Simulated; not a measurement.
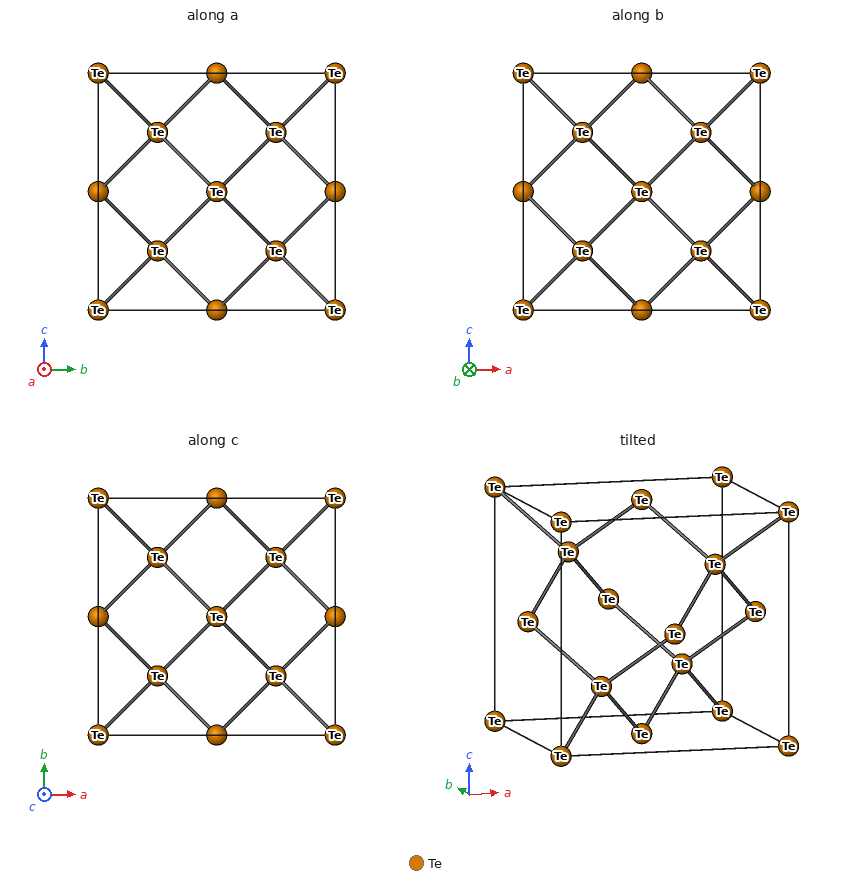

The figure gives a ball-and-stick picture of the atoms, viewed along the a axis, along the b axis, along the c axis and slightly off an axis. Thin lines show the conventional unit cell, with boundary atoms drawn in all their periodic places.

Lattice parameters: a = 7.243 Å, b = 7.243 Å, c = 7.243 Å, α = 90.00°, β = 90.00°, γ = 90.00°. Put a along x and b in the xy plane.

From the views, write a POSCAR file.

Answer.
```
Te
1.0
     7.243    0.000    0.000
     0.000    7.243    0.000
     0.000    0.000    7.243
Te
8
Direct
  0.7500 0.7500 0.2500
  0.0000 0.5000 0.5000
  0.7500 0.2500 0.7500
  0.0000 0.0000 0.0000
  0.2500 0.7500 0.7500
  0.5000 0.5000 0.0000
  0.2500 0.2500 0.2500
  0.5000 0.0000 0.5000
```

The starting point was a structure type filled with this element by a generator (whether the element takes this form wasn't checked). Earlier steps of the study may have refined or changed the cell and positions. A calculation with the program used it as input.

Time and hardware: the PBEsol equation of state behind this (2 atoms in its input) took 2 s of wall time on 2 threads of Arm Neoverse V2. The host was shared, so the time is rough. The program was a development build.
